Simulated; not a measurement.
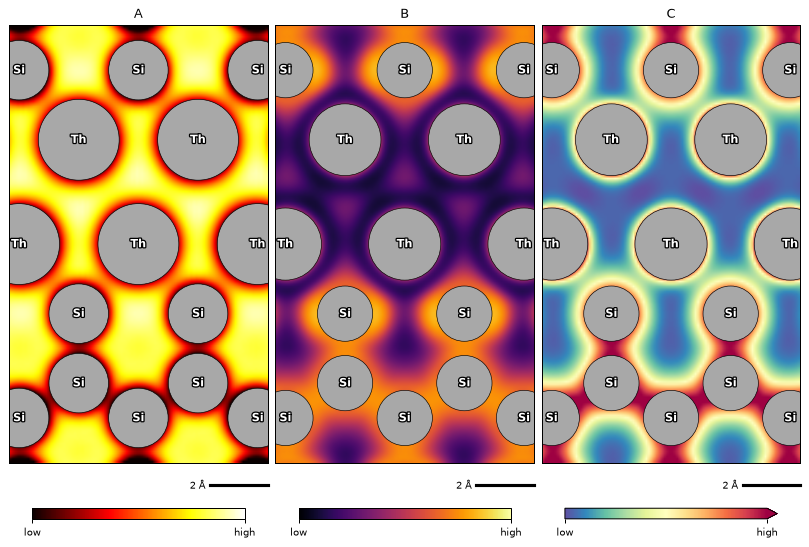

ThSi$_{2}$: 3 fields on the (101̄) plane of the conventional cell, with unlabelled colour scales. Grey discs cover the atomic cores.

Space group Cm; started from the ThSi2 prototype; changed on purpose from its base cell (atom 5 (Si) moved 0.08 A along y); not relaxed (largest force 0.4 eV/Å).

Level of theory: DFT PBE, scalar-relativistic, plane waves, PAW.

### Match the panels to the quantities (electron localisation function, electrostatic potential energy of an electron and valence pseudo-density).

Panel A: electrostatic potential energy of an electron (low next to the atoms, rising into the space between them). Panel B: electron localisation function. Panel C: valence pseudo-density. From the grid: Si–Si (2.39 Å): the density is about 0.45 e/Å³ at the midpoint; the ELF peaks at about 0.75 between the atoms. Th–Si (3.17 Å): ρ at the midpoint is about 0.2 e/Å³; the ELF peaks at about 0.70 in the valence shell of Si, 1.0 Å from its nucleus, and drops to about 0.20 between the two atoms.

The PBE single point behind this (6 atoms in its input) needed 41 s of wall time on 4 threads of Arm Neoverse V1, with a peak memory of 0.96 GiB. The command was `dft run input.yaml --threads 4 --pin off --max-ram 8192MiB --backend cpu --events-out ev --progress --plain --runs-dir out`. The host was shared, and the program was a development build.
